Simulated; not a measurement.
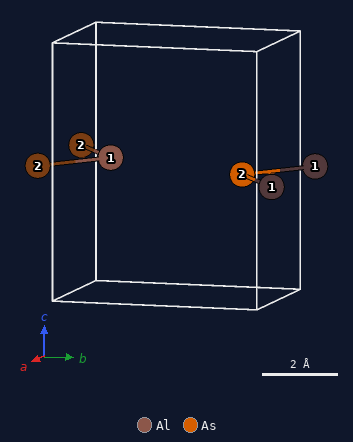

Figure 1. The structure as given in the input (ball-and-stick view of the cell of the calculation, with the vacuum cut short, seen slightly off an axis; neighbours outside the cell are drawn fainter; atoms are numbered from 1 in the order of the input).

**Single-point calculation, with input and output: AlAs**

The run: single-point calculation of AlAs (slab, 2 atoms in the cell). Method and program: DFT, PBE, all-electron LAPW, scalar-relativistic, no spin polarisation.

Figures and captions count atoms from 1; the log counts them from 0 in places.

**Log**
```
Al: projections on atomic orbitals take those of the free atom 1s2 2s2 2p6 3s2 3p1, of charge +0.00 (hamiltonian.pseudopotentials.projection_atoms)
As: projections on atomic orbitals take those of the free atom 1s2 2s2 2p6 3s2 3p6 3d10 4s2 4p3, of charge +0.00 (hamiltonian.pseudopotentials.projection_atoms)
LAPW: plane waves up to 8.087 Å⁻¹, error target 1.0e-3 eV per atom; small_component_spin mean_spin; Al in spheres of 1.154 Å, 11 of its electrons in bands, Dirac shells []; As in spheres of 1.327 Å, 23 of its electrons in bands, Dirac shells [] (how accurate: hamiltonian.pseudopotentials.lapw.basis_error, Limitations)
Engine: dft, x86_64-unknown-linux-gnu
Pseudopotentials: kind: all_electron
Pseudopotential: Al, LAPW, valence charge 11, lapw/all_electron/scalar/gaussian/Al, Koelling and Harmon's equation, gaussian nucleus
Pseudopotential: As, LAPW, valence charge 23, lapw/all_electron/scalar/gaussian/As, Koelling and Harmon's equation, gaussian nucleus
Functional definition: PBE
  parameter kappa = 0.804
  parameter beta = 0.06672455060314922
  exchange = pbe_x(kappa = kappa, mu = beta*pi^2/3)
  correlation = pbe_c(beta = beta)
Crystal: 2 atoms, lattice volume = 371.266 Å³
Basis set: ecut = 249.18800018840253 eV, 3313 PW (Γ), exchange–correlation at level 2
Bands: 21, of which v1, the nominal top of the filled ones, is band 17 counted from 1 (16 counted from 0)
Symmetry: 2 space group operations
k-points: 15 of 40 (time reversal used)
Non-local potential: Al, projectors of the file, none
Non-local potential: As, projectors of the file, none
Initial density: superposition of atomic densities (neutral atoms: chi_scale 0, normalization atom)
Initial wavefunctions: plane waves of lowest kinetic energy (no species holds an atomic orbital)
Functional: x = pbe(κ = 0.804, μ = 0.2195149727645171), c = pbe(β = 0.06672455060314922)
iter 1 solved again at ethr=9.10e-3 eV; its pass at ethr=1.00e-1 eV (dr2=3.09e0 eV) is discarded
SCF iter   1: F=—  HF=-68130.255977 eV  |F-HF|=—  |Δ(HF+E_count)|=         —  Δρ=1.56e-2  dr2=3.09e0  ethr=9.10e-3  p=-0.000 e·Å  D=-6.02e-18 V/Å  ΔV_dip=0.00 eV  dr2_dipole=5.75e-10  V_vac-E_F(+/−)=5.67/5.67 eV  ⟨swp⟩=2.7  Hψ=2011  notcnv=0
efield: sawtooth ramp at fractional position 0.9500 (placed from the atoms, in the widest stretch of the axis that holds none; the zero of the levels goes with the place), width 0.1000; the density the first Hamiltonian is built on has a dipole p = 0.000 e·Å; the dipole correction subtracts the counter field D = 1.55e-14 V/Å, which shifts the + side's vacuum level by -0.00 eV against the − side's; the planar-averaged density in the ramp window peaks in size at 1.7e-6 e/Å³
preconditioner: auto → Resta (q_TF=auto, 1.832 Å⁻¹)  ε∞=1.5  [insulator: Δε(μ)=0.672 eV  Ē_g=7.686 eV  σ=0.020 eV  W_gap=1.00  n_scr=32 (ndim 8)  ℏωp=5.5 eV  f_vac=0.732  D(μ)=0.00/eV (n_scr^D=0)  ε∞_Penn≈1.5  vacuum switching on, ρ_ref=4.3e-3 e/Å³]
SCF iter   2: F=—  HF=-68129.673003 eV  |F-HF|=—  |Δ(HF+E_count)|=   5.83e-1  Δρ=8.50e-3  dr2=8.53e-1  ethr=9.10e-3  p=0.000 e·Å  D=8.53e-6 V/Å  ΔV_dip=-0.00 eV  dr2_dipole=2.65e-9  V_vac-E_F(+/−)=4.91/4.91 eV  ⟨swp⟩=3.1  Hψ=1010  notcnv=0
preconditioner: auto → LDOS  [insulator: Δε(μ)=0.074 eV  Ē_g=6.843 eV  σ=0.020 eV  W_gap=0.51  n_scr=32 (ndim 8)  ℏωp=5.5 eV  f_vac=0.739  D(μ)=6.04/eV (n_scr^D=28)  ε∞_Penn≈1.6  β→1.0]
iter 3 solved again at ethr=1.99e-4 eV; its pass at ethr=2.51e-3 eV (dr2=6.77e-2 eV) is discarded
SCF iter   3: F=—  HF=-68129.485737 eV  |F-HF|=—  |Δ(HF+E_count)|=   1.87e-1  Δρ=2.71e-3  dr2=6.81e-2  ethr=1.99e-4  p=0.000 e·Å  D=4.87e-6 V/Å  ΔV_dip=-0.00 eV  dr2_dipole=7.54e-11  V_vac-E_F(+/−)=5.02/5.02 eV  ⟨swp⟩=2.1  Hψ=1667  notcnv=0
SCF iter   4: F=—  HF=-68129.480995 eV  |F-HF|=—  |Δ(HF+E_count)|=         —  Δρ=8.85e-4  dr2=5.36e-3  ethr=1.99e-4  p=0.000 e·Å  D=3.29e-6 V/Å  ΔV_dip=-0.00 eV  dr2_dipole=2.85e-11  V_vac-E_F(+/−)=4.89/4.89 eV  ⟨swp⟩=3.0  Hψ=957  notcnv=0
the basis was enlarged: its passes take 320.9 KiB over the memory plan, 1 of 1 planned eigensolver slots
SCF iter   5: F=—  HF=-68129.479536 eV  |F-HF|=—  |Δ(HF+E_count)|=   1.46e-3  Δρ=4.12e-4  dr2=1.53e-3  ethr=1.58e-5  p=0.000 e·Å  D=2.39e-6 V/Å  ΔV_dip=-0.00 eV  dr2_dipole=4.03e-11  V_vac-E_F(+/−)=4.87/4.87 eV  ⟨swp⟩=2.9  Hψ=936  notcnv=0
SCF iter   6: F=—  HF=-68129.479486 eV  |F-HF|=—  |Δ(HF+E_count)|=   4.93e-5  Δρ=1.24e-4  dr2=1.11e-4  ethr=4.49e-6  p=0.000 e·Å  D=1.37e-6 V/Å  ΔV_dip=-0.00 eV  dr2_dipole=1.03e-11  V_vac-E_F(+/−)=4.86/4.86 eV  ⟨swp⟩=2.9  Hψ=896  notcnv=0
SCF iter   7: F=—  HF=-68129.479529 eV  |F-HF|=—  |Δ(HF+E_count)|=   4.27e-5  Δρ=5.19e-5  dr2=2.47e-5  ethr=3.26e-7  p=0.000 e·Å  D=5.68e-7 V/Å  ΔV_dip=-0.00 eV  dr2_dipole=1.69e-12  V_vac-E_F(+/−)=4.86/4.86 eV  ⟨swp⟩=3.0  Hψ=919  notcnv=0
SCF iter   8: F=—  HF=-68129.479537 eV  |F-HF|=—  |Δ(HF+E_count)|=   8.23e-6  Δρ=1.54e-5  dr2=1.92e-6  ethr=7.26e-8  p=0.000 e·Å  D=1.28e-7 V/Å  ΔV_dip=-0.00 eV  dr2_dipole=1.31e-13  V_vac-E_F(+/−)=4.85/4.85 eV  ⟨swp⟩=3.0  Hψ=930  notcnv=0
SCF iter   9: F=—  HF=-68129.479538 eV  |F-HF|=—  |Δ(HF+E_count)|=   4.37e-7  Δρ=7.24e-6  dr2=6.45e-7  ethr=5.64e-9  p=0.000 e·Å  D=4.29e-8 V/Å  ΔV_dip=-0.00 eV  dr2_dipole=5.61e-15  V_vac-E_F(+/−)=4.85/4.85 eV  ⟨swp⟩=3.0  Hψ=889  notcnv=0
SCF iter  10: F=-68129.479538 eV  HF=-68129.479538 eV  |F-HF|=4.38e-9  |Δ(HF+E_count)|=   1.74e-8  Δρ=1.27e-6  dr2=1.97e-8  ethr=1.90e-9  p=0.000 e·Å  D=1.70e-8 V/Å  ΔV_dip=-0.00 eV  dr2_dipole=2.07e-15  V_vac-E_F(+/−)=4.85/4.85 eV  ⟨swp⟩=2.2  Hψ=866  notcnv=0
SCF 1 converged in 10 iterations: F = -68129.479538 eV  dr2 = 1.97e-8
```

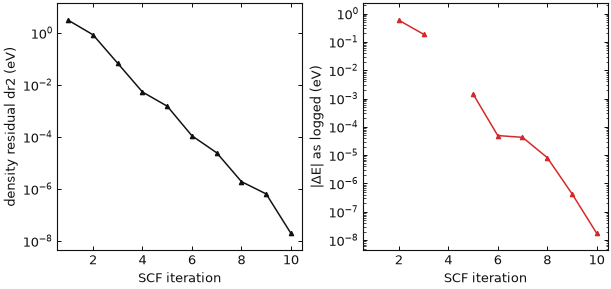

Figure 2. Convergence of the self-consistent field: density residual dr2 and size of the energy change against the SCF iteration. The residual falls at every step.

```
SCF converged after 10 iterations
Free energy (F): -68129.479538 eV
Harris-Foulkes:  -68129.479538 eV  (|F-HF|=4.38e-9)
Internal energy: -68129.476315 eV  (E = F + TS)
E sigma→0 (E₀):  -68129.477926 eV
Entropy (-TS):   -0.003223 eV (-1.611 meV/atom)
Fermi energy:    -3.232306 eV
Dipole field:    D = 0.000000 V/Å  (p = 0.000000 e·Å, saw-weighted, corrected)
Work function:   Φ+ = 4.8520 eV   Φ− = 4.8520 eV
Levels:          The Fermi level and band energies are counted from a zero that moves with the ramp; work functions are not
--- Per-component energies (eV) ---
  E_band       = -2225.409695
  E_kinetic    = 69511.039047
  E_xc         = -2784.066593
  E_efield     = 0.000000  (sawtooth field / dipole correction)
  E_electrostatic = -134856.448769  (all electrons and nuclei)
  E_smearing   = -0.003223  (= −TS)
  E_closure    = 0.000000  (closes the sum)
  E_atoms      = -68123.041837  (free atoms, spherical and without spin; not in F)
  Σ components = -68129.479538   (vs F -68129.479538, Δ=0.00e0)
  Basis errors (estimates in eV, not in F): energy 5.3e-4 per atom: plane waves 4.9e-4 (3.0e-4 summed), levels above the bands 5.5e-107, relativity 3.5e-8, radial functions 4.2e-5, core shells 3.7e-10; eigenvalues (radial functions only) 1.0e-6; not estimated: angular momenta, meshes, grids; target (lapw.basis_error) 1.0e-3; muffin-tin radii Al 1.154 Å, As 1.327 Å
--- Forces (eV/Å), atoms counted from 1 ---
  atom   1  Al     0.00000000    -1.60512860    -0.00000005
  atom   2  As     0.00000000     1.60514289     0.00000001
  max |Σ_I F_I| component: 1.43e-5 eV/Å
--- Stress (GPa, compression-positive) ---
       -1.092443       0.000000       0.000000
        0.000000      -1.237164       0.000000
        0.000000       0.000000       0.000629
  P = ⅓ Tr σ = -0.7763 GPa (-7.763 kbar)
--- Band table (eV; the first three rows and the last of 15) ---
  k-point 0: bands = ["-187.6595", "-131.0984", "-131.0130", "-130.9793", "-107.0826", "-68.5940", "-68.5924", "-68.4711", "-38.1131", "-38.1084", "-38.0651", "-38.0066", "-38.0031", "-13.4280", "-6.2924", "-4.3543", "-4.1683", "-3.1716", "-0.1752", "0.0971", "0.9121"]
  k-point 1: bands = ["-187.6595", "-131.0984", "-131.0130", "-130.9793", "-107.0826", "-68.5940", "-68.5924", "-68.4711", "-38.1131", "-38.1084", "-38.0652", "-38.0066", "-38.0031", "-13.4175", "-6.5001", "-4.3138", "-4.1572", "-2.7316", "-0.2138", "-0.1751", "1.0757"]
  k-point 2: bands = ["-187.6595", "-131.0984", "-131.0130", "-130.9793", "-107.0826", "-68.5940", "-68.5924", "-68.4711", "-38.1131", "-38.1084", "-38.0652", "-38.0066", "-38.0031", "-13.4003", "-6.7748", "-4.2435", "-4.1391", "-1.9382", "-0.5416", "-0.4230", "1.5365"]
  k-point 14: bands = ["-187.6595", "-131.0984", "-131.0130", "-130.9793", "-107.0826", "-68.5940", "-68.5924", "-68.4712", "-38.1125", "-38.1087", "-38.0651", "-38.0058", "-38.0033", "-12.7687", "-7.9883", "-4.8061", "-3.6120", "-3.1769", "-1.1148", "1.7831", "2.7171"]
--- Löwdin populations: 2 sites ---
  site symbol       q [e]
     0     Al     12.6885
     1     As     33.2379
  spilling = 0.001600 (of n_electrons = 46.000000)
```

**File dos.tsv**
```
# E-E_F[eV]	g_bin_mean(E)[states/eV]	N(E)
# format = dft-dos/2
# fermi_ev = -3.232306
# fermi_mp_grid = 8 5 1
# fermi_mp_shift = 0 0 0
# g_bin_mean(E): the states in a bin one row spacing wide, centred on E, divided by that spacing. States that the method places at a single energy (under output.dos.method: tetrahedron, those of a tetrahedron whose four corners have one energy) are counted whole in the row whose bin holds that energy (on the edge of two bins, in the lower row). The sum of g_bin_mean over a run of rows, times the row spacing, is the number of states from half a spacing under the first of them to half a spacing over the last (a plain sum, not the trapezoid rule).
-14.000000	0.000000e0	2.600000e1
-13.800000	0.000000e0	2.600000e1
-13.600000	0.000000e0	2.600000e1
-13.400000	0.000000e0	2.600000e1
-13.200000	0.000000e0	2.600000e1
-13.000000	0.000000e0	2.600000e1
-12.800000	0.000000e0	2.600000e1
-12.600000	0.000000e0	2.600000e1
-12.400000	0.000000e0	2.600000e1
-12.200000	0.000000e0	2.600000e1
-12.000000	0.000000e0	2.600000e1
-11.800000	0.000000e0	2.600000e1
-11.600000	0.000000e0	2.600000e1
-11.400000	0.000000e0	2.600000e1
-11.200000	0.000000e0	2.600000e1
-11.000000	0.000000e0	2.600000e1
-10.800000	0.000000e0	2.600000e1
-10.600000	0.000000e0	2.600000e1
-10.400000	0.000000e0	2.600000e1
-10.200000	2.483789e0	2.600000e1
-10.000000	2.486982e0	2.675133e1
-9.800000	2.087381e0	2.720370e1
-9.600000	2.941847e0	2.775192e1
-9.400000	0.000000e0	2.800000e1
-9.200000	0.000000e0	2.800000e1
-9.000000	0.000000e0	2.800000e1
-8.800000	0.000000e0	2.800000e1
-8.600000	0.000000e0	2.800000e1
-8.400000	0.000000e0	2.800000e1
-8.200000	0.000000e0	2.800000e1
-8.000000	0.000000e0	2.800000e1
-7.800000	0.000000e0	2.800000e1
-7.600000	0.000000e0	2.800000e1
-7.400000	0.000000e0	2.800000e1
-7.200000	0.000000e0	2.800000e1
-7.000000	0.000000e0	2.800000e1
-6.800000	0.000000e0	2.800000e1
-6.600000	0.000000e0	2.800000e1
-6.400000	0.000000e0	2.800000e1
-6.200000	0.000000e0	2.800000e1
-6.000000	0.000000e0	2.800000e1
-5.800000	0.000000e0	2.800000e1
-5.600000	0.000000e0	2.800000e1
-5.400000	0.000000e0	2.800000e1
-5.200000	0.000000e0	2.800000e1
-5.000000	0.000000e0	2.800000e1
-4.800000	7.776359e-1	2.801568e1
-4.600000	1.644717e0	2.832335e1
-4.400000	8.070058e-1	2.857074e1
-4.200000	7.513491e-1	2.872101e1
-4.000000	7.513675e-1	2.887128e1
-3.800000	1.097835e0	2.904046e1
-3.600000	1.810095e0	2.928888e1
-3.400000	1.338618e0	2.967183e1
-3.200000	9.900967e-1	2.992312e1
-3.000000	3.128023e-2	3.000000e1
-2.800000	0.000000e0	3.000000e1
-2.600000	0.000000e0	3.000000e1
-2.400000	0.000000e0	3.000000e1
-2.200000	0.000000e0	3.000000e1
-2.000000	1.052072e0	3.006544e1
-1.800000	2.177858e0	3.039875e1
-1.600000	2.935328e0	3.094971e1
-1.400000	2.252988e0	3.147722e1
-1.200000	1.360493e0	3.183457e1
-1.000000	3.145564e0	3.200651e1
-0.800000	1.621565e0	3.274695e1
-0.600000	1.301244e0	3.305163e1
-0.400000	1.498030e0	3.328728e1
-0.200000	2.260745e0	3.374247e1
0.000000	1.506259e0	3.399996e1
0.200000	2.215465e0	3.442991e1
0.400000	2.353815e0	3.492100e1
0.600000	1.536394e0	3.531112e1
0.800000	9.649543e-1	3.554890e1
1.000000	7.635705e-1	3.571744e1
1.200000	1.053657e0	3.585205e1
1.400000	0.000000e0	3.600000e1
1.600000	0.000000e0	3.600000e1
1.800000	0.000000e0	3.600000e1
2.000000	3.500119e-1	3.600121e1
2.200000	1.594505e0	3.622506e1
2.400000	1.344068e0	3.653763e1
2.600000	1.405832e0	3.677676e1
2.800000	2.839943e0	3.730543e1
3.000000	2.282544e0	3.771491e1
3.200000	1.162264e0	3.811709e1
3.400000	9.702222e-1	3.826671e1
3.600000	1.465459e0	3.852784e1
3.800000	2.353838e0	3.886288e1
4.000000	1.296399e0	3.933117e1
4.200000	1.199403e0	3.950104e1
4.400000	1.766487e0	3.984280e1
4.600000	1.936179e0	4.019230e1
4.800000	2.445855e0	4.062308e1
5.000000	1.785178e0	4.108316e1
5.200000	1.536072e0	4.138855e1
5.400000	1.357078e0	4.170980e1
5.600000	5.308255e-1	4.187722e1
5.800000	3.269203e-1	4.196197e1
6.000000	5.091708e-2	4.200000e1
6.200000	0.000000e0	4.200000e1
6.400000	0.000000e0	4.200000e1
6.600000	0.000000e0	4.200000e1
6.800000	0.000000e0	4.200000e1
7.000000	0.000000e0	4.200000e1
7.200000	0.000000e0	4.200000e1
7.400000	0.000000e0	4.200000e1
7.600000	0.000000e0	4.200000e1
7.800000	0.000000e0	4.200000e1
8.000000	0.000000e0	4.200000e1
```

**File populations.tsv**
```
# site	symbol	l	j	q
# orbitals = lowdin
# n_electrons = 46.000000
# spilling = 0.001600
# projection_atom_Al: 1s2 2s2 2p6 3s2 3p1
# projection_atom_As: 1s2 2s2 2p6 3s2 3p6 3d10 4s2 4p3
0	Al	0_1S	-	1.999938
0	Al	0_2S	-	1.994200
0	Al	0_3S	-	1.268693
0	Al	1_2P	-	5.998468
0	Al	1_3P	-	1.427162
1	As	0_1S	-	1.999991
1	As	0_2S	-	1.999582
1	As	0_3S	-	1.991034
1	As	0_4S	-	1.694847
1	As	1_2P	-	5.999995
1	As	1_3P	-	5.998488
1	As	1_4P	-	3.555049
1	As	2_3D	-	9.998961
```

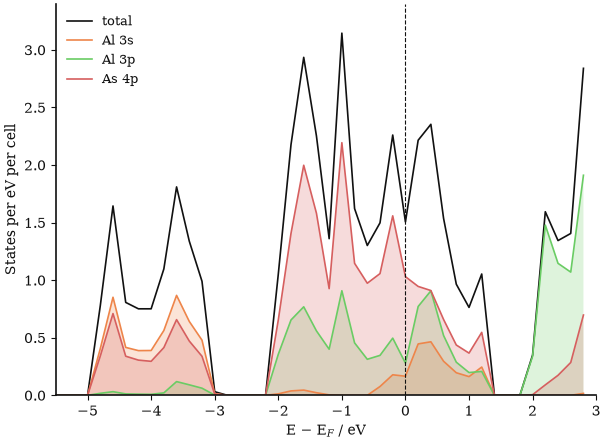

Figure 3. Density of states (projected on atomic shells), with energies from the Fermi level.

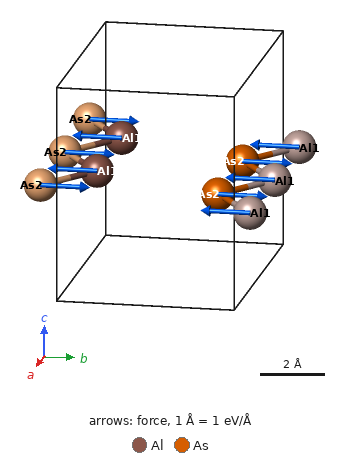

Figure 4. Forces on the atoms as blue arrows (ball-and-stick view of the 2 × 1 repeat of the cell, with the vacuum cut short, seen slightly off an axis; neighbours outside the cell are drawn fainter; atoms are numbered from 1 in the order of the input). The largest act on As2 (1.61 eV/Å); Al1 (1.61 eV/Å). The geometry is not a stationary point of this energy.

This output came from the following input.

**Input**
```yaml
crystal:
  lattice:
    - [4.0506544872, 0.0, 0.0]
    - [0.0, 5.7284905122, 0.0]
    - [0.0, 0.0, 16.0]
  atoms:
    - { symbol: Al, position: [0.25, 0.125, 0.5] }
    - { symbol: As, position: [0.75, 0.875, 0.5] }
kpoints:
  mp_grid: { grid: [8, 5, 1] }
scf:
  occupations: { method: fermi_dirac, width: 0.02 }
hamiltonian:
  xc: pbe
  pseudopotentials: { kind: all_electron, lapw: { basis_error: 0.001 } }
output:
  forces: true
  stress: true
  eigenvalues: true
  populations: true
  dos: { projected: true, de: 0.2, e_range: [-14, 8] }
efield:
  axis: 3
  amplitude: 0
  dipole_correction: true
```

Launched with:
```bash
dft run input.yaml --threads 1 --pin off --max-ram 3584MiB --backend cpu --events-out ev --progress --plain --runs-dir out
```

**Summary**

| quantity | value |
| --- | --- |
| outcome | converged |
| electrons in bands | 34 |
| free energy | −68129.4795 eV |
| Fermi energy | −3.232 eV |
| largest force (length of the vector) | 1.605 eV/Å |
| hardware | 1 thread of Intel Xeon (Sapphire Rapids), 32 GiB of memory available, shared host |
| wall time | 38 s |
| peak memory | 0.78 GiB |
